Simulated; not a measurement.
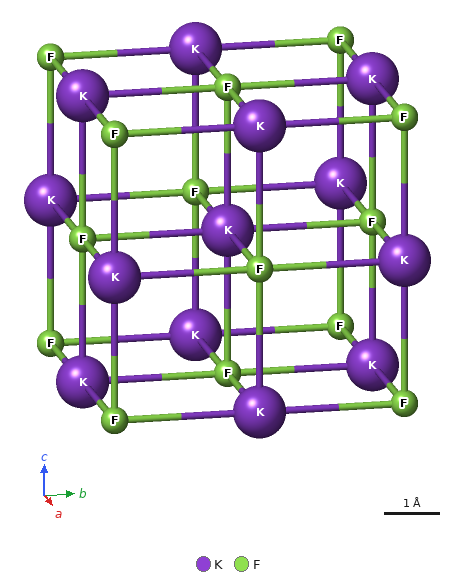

Phonons of a crystal of KF (a generated structure), at the zone centre. Style: ball-and-stick. Shown: the conventional cell (4 times the calculation's cell), slightly off an axis. Lengths and directions refer to the drawn axes.

These are results of DFT PBE, scalar-relativistic, plane waves, PAW, not measurements. (plane-wave cutoff 420 eV; k-point mesh 8 × 8 × 8; occupations fixed; no spin polarisation)

Frequencies are those without the non-analytic (LO–TO) term.

Q: Give the spectrum at this point.

A: The calculation's cell holds 2 atoms, so there are 3 optical modes, in 1 level. The optical modes span T₁u. No level is unstable.

```
level  symmetry  frequency (cm⁻¹)         activity
    1       T₁u               165  infrared-active
```

The modes drawn as arrows (one member of each degenerate set):

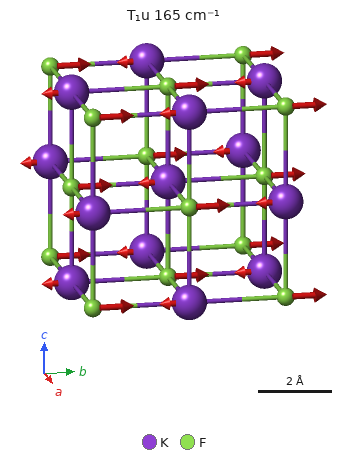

Time and hardware: the PBE phonon run behind this took 3.5 min of wall time on one thread of Intel Xeon Platinum 8259CL (Skylake/Cascade Lake), with a peak memory of 0.94 GiB. The host was shared with other jobs. The program was a development build.
